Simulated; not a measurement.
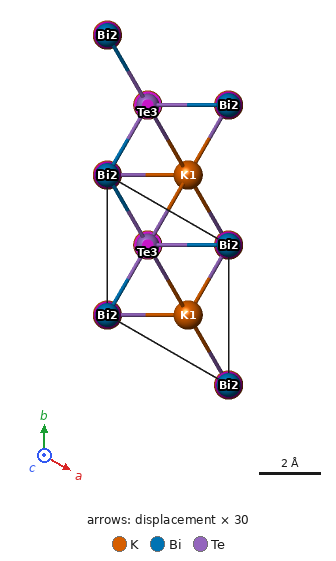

A relaxation of solid KBiTe2 (built on the NaFeO2 type). The starting structure is drawn; purple arrows show the displacements (the part carried along by the change of the cell is left out), magnified 30 times.

Style: ball-and-stick. Shown: the conventional cell (3 times the calculation's cell), repeated 1 × 2 × 1 with one cell outlined, along the c axis. Lengths and directions refer to the drawn axes.

Theory: DFT PBEsol, scalar-relativistic, plane waves, PAW.

Input
```yaml
crystal:
  lattice:
    - [2.3188084183, 1.3387646645, 8.4181594107]
    - [-2.3188084183, 1.3387646645, 8.4181594107]
    - [0.0, -2.677529329, 8.4181594107]
  atoms:
    - { symbol: K, position: [0.5, 0.5, 0.5] }
    - { symbol: Bi, position: [0.0, 0.0, 0.0] }
    - { symbol: Te, position: [0.2667, 0.2667, 0.2667] }
    - { symbol: Te, position: [0.7333, 0.7333, 0.7333] }
basis:
  ecutwfc: 420
  ecutrho_ratio: 4
kpoints:
  mp_grid: { grid: [8, 8, 8] }
hamiltonian:
  xc: pbesol
scf:
  occupations: { method: gaussian, width: 0.05 }
output:
  forces: true
  stress: true
  eigenvalues: true
relax:
  f_tol: 0.01
  max_steps: 60
  cell: { stress_tol: 0.04 }
```

Which element moves most?

Tellurium: up to 0.11 Å, against 0.00 Å for bismuth.

What happened in the run?

The largest moves relative to the cell, 0.11 Å, are those of Te3 and Te4. Te3 goes along −c. Bi and K stay in place. The volume changes by −8.1 %, with a = b 4.638 → 4.507 Å (−2.8 %), c 25.254 → 24.568 Å (−2.7 %). Among the contacts that change: K1–Te3 3.681 → 3.503 Å, Bi2–Te3 3.162 → 3.135 Å. Among the angles between lasting bonds that change: K1–Te4–Bi2 168.8° → 171.9°, Te3–Bi2–Te3 94.3° → 91.9°, Bi2–Te4–Bi2 94.3° → 91.9°. The space group stays R-3m (No. 166). Over 5 accepted moves (6 points after the start) the energy falls by 22.7 meV per atom. The largest force component goes from 0.2 to under 0.0001 eV/Å. The pressure goes from −1.53 to 0.00 GPa. The SCF was repeated once at an unchanged geometry on a basis and grid sized afresh for the cell, which shifted the energy by 0.3 meV per atom at most.

Time and hardware: the PBEsol cell relaxation behind this (4 atoms in its input) needed 46 s of wall time on 4 threads (processor not recorded). The program was a development build.
